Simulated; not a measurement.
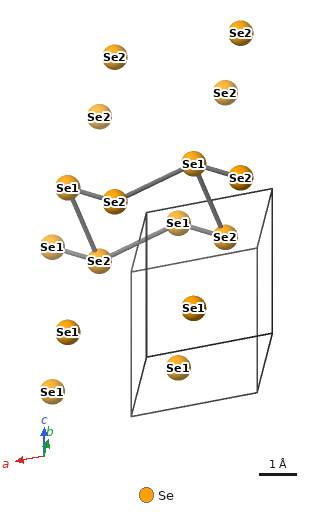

This is the input geometry for a relaxation of a crystal of Se (a generated structure, set up in P-3m1) (coarse preliminary run). Style: ball-and-stick. Shown: the cell of the calculation, repeated 2 × 2 × 2 with one cell outlined, from a free direction.

All numbers below come from DFT PBE+D3(BJ), scalar-relativistic, plane waves, PAW.

Input
```yaml
crystal:
  lattice:
    - [3.79109146, 0.0, 0.0]
    - [-1.89554573, 3.28318151, 0.0]
    - [0.0, 0.0, 4.43384149]
  atoms:
    - { symbol: Se, position: [0.66666667, 0.33333333, 0.14477756] }
    - { symbol: Se, position: [0.33333333, 0.66666667, 0.85522244] }
basis:
  ecutwfc: 420
kpoints:
  mp_grid: { grid: [6, 6, 4] }
hamiltonian:
  xc: pbe
  dispersion: d3bj
scf:
  occupations: { method: gaussian, width: 0.1 }
  lower_state_search: "off"
output:
  forces: true
  stress: true
  eigenvalues: true
relax:
  adjacent_minimum: "off"
  f_tol: 0.04
  max_steps: 70
  cell: { stress_tol: 0.4 }
```

Launched with:
```bash
dft run input.yaml --threads 1 --pin off --max-ram 2560MiB --backend cpu --events-out ev --progress --plain --runs-dir out
```

### Where does the relaxation end?

Over 9 accepted moves (11 points after the start) the energy falls by 384 meV per atom. Largest force component: 0.54 eV/Å at the start, 0.00015 eV/Å at the end. The pressure goes from 1.75 to 0.05 GPa. The line search rejected the trial step at point 7 of the run, counted from 0. The SCF was repeated once at an unchanged geometry on a basis and grid sized afresh for the cell, which shifted the energy by 0.4 meV per atom at most. The largest moves relative to the cell, 0.41 Å, are those of Se1 and Se2. Se1 goes along +c. The drawn cell changes as follows: a = b 3.791 → 3.520 Å (−7.2 %), c 4.434 → 3.891 Å (−12.2 %); the volume changes by −24.4 %. Some distances before and after: Se1–Se2 3.836 → 2.813 Å, Se1–Se2 (another image) 2.538 → 2.813 Å. New near contacts form: Se1–Se2 (3.84 → 2.81 Å). Bond angles that change, for instance: Se2–Se1–Se2 96.7° → 77.4°. The space group (tolerance 0.01 Å) goes from P-3m1 (No. 164) to P6_3/mmc (No. 194).

Step by step:

```csv
step,"E − E(0), meV/atom","largest force component, eV/Å","pressure, GPa","volume, Å³/atom",note
0,0.00,0.5367,1.75,27.594,
1,-59.40,0.1247,-0.82,27.207,
2,-101.50,0.2581,-0.62,26.030,
3,-143.14,0.5532,-0.10,24.707,
4,-223.27,0.5847,1.09,22.747,
5,-270.08,0.1864,3.64,21.420,
6,-335.65,0.5437,-0.49,21.999,
7,-332.84,0.3682,-4.85,23.077,rejected
8,-372.46,0.1006,-1.99,21.823,
9,-383.98,0.0082,0.58,20.792,
10,-384.60,0.0002,0.05,20.872,
11,-384.21,0.0002,0.05,20.872,"same geometry, new basis"
```

Final geometry:

```
CELL_PARAMETERS angstrom
3.51969 0.00000 0.00000
-1.75985 3.04814 0.00000
0.00000 0.00000 3.89101
ATOMIC_POSITIONS crystal
Se 0.66667 0.33333 0.25000
Se 0.33333 0.66667 0.75000
```

The end point in the same view:

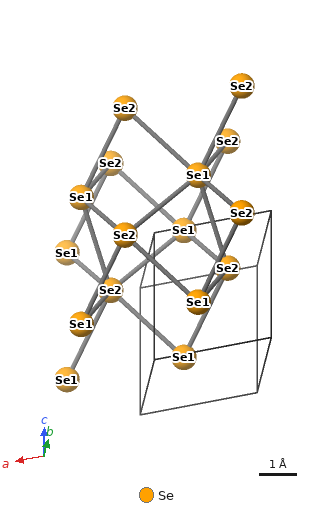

The PBE+D3(BJ) cell relaxation behind this (2 atoms in its input) took 41 s on one thread of Intel Xeon at 2.5 GHz (Skylake/Cascade Lake), with a peak memory of 0.35 GiB. The host was shared, and the program was a development build.
